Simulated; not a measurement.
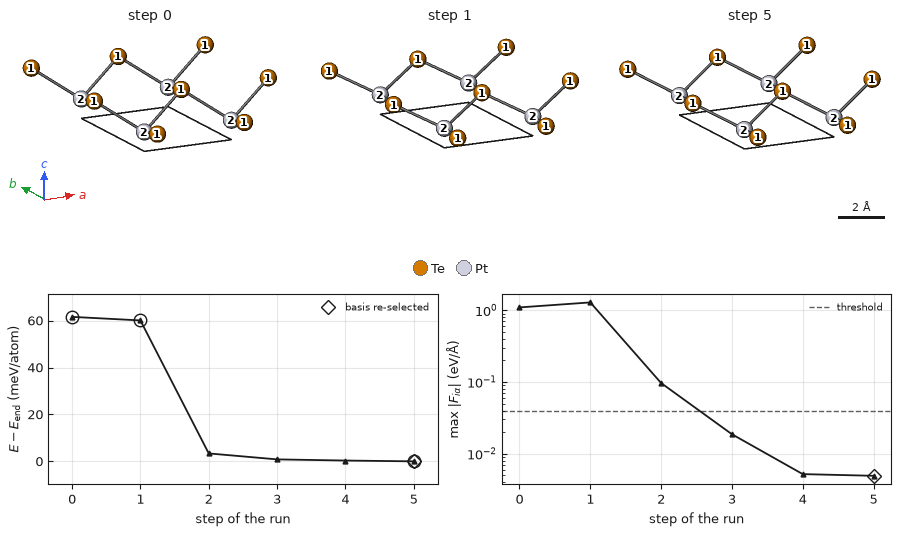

Frames of a relaxation of a free-standing layer of TePt (a generated structure, set up in P3m1) (coarse preliminary run), marked on the history of the run. A ball-and-stick model of the cell of the calculation, outlined in the plane, without the vacuum, seen from a free direction.

The calculation used DFT PBE, scalar-relativistic, plane waves, PAW. (plane-wave cutoff 420 eV; k-point mesh 6 × 6 × 1; occupations gaussian; smearing width 0.1 eV; no spin polarisation; cell and atoms relaxed; force threshold 0.04 eV/Å; at most 70 steps)

Describe the path.

The largest moves relative to the cell and the layer's centre, 0.12 Å, are those of Te1 and Pt2. Te1 goes along the normal (−c). By element the largest moves are Te 0.12 Å, Pt 0.12 Å. In the plane the drawn cell goes a 3.963 → 4.085 Å (+3.1 %), b 3.963 → 4.085 Å (+3.1 %). Among the contacts that change: Te1–Pt2 2.593 → 2.551 Å. Among the angles between lasting bonds that change: Pt2–Te1–Pt2 99.7° → 106.4°, Te1–Pt2–Te1 99.7° → 106.4°. The energy falls by 61.6 meV per atom in 4 accepted moves (5 points after the start). The largest force component goes from 1.1 to 0.0049 eV/Å. At 1 point the geometry stayed and the basis and grid were re-selected for the new cell (energy shift of 0.3 meV per atom at most each time). The program noted that it reset the height of the cell. The run took 49 s on 1 thread of Intel(R) Xeon(R) Processor @ 2.70GHz, with other jobs on the host, peak memory 0.52 GiB. Energy changes below include the shifts from bases selected anew. From step 0 to 1: Te and Pt atoms move most (0.18 Å), energy −1.5 meV per atom. From step 1 to 5: Te and Pt atoms move most (0.06 Å), energy −60.1 meV per atom.
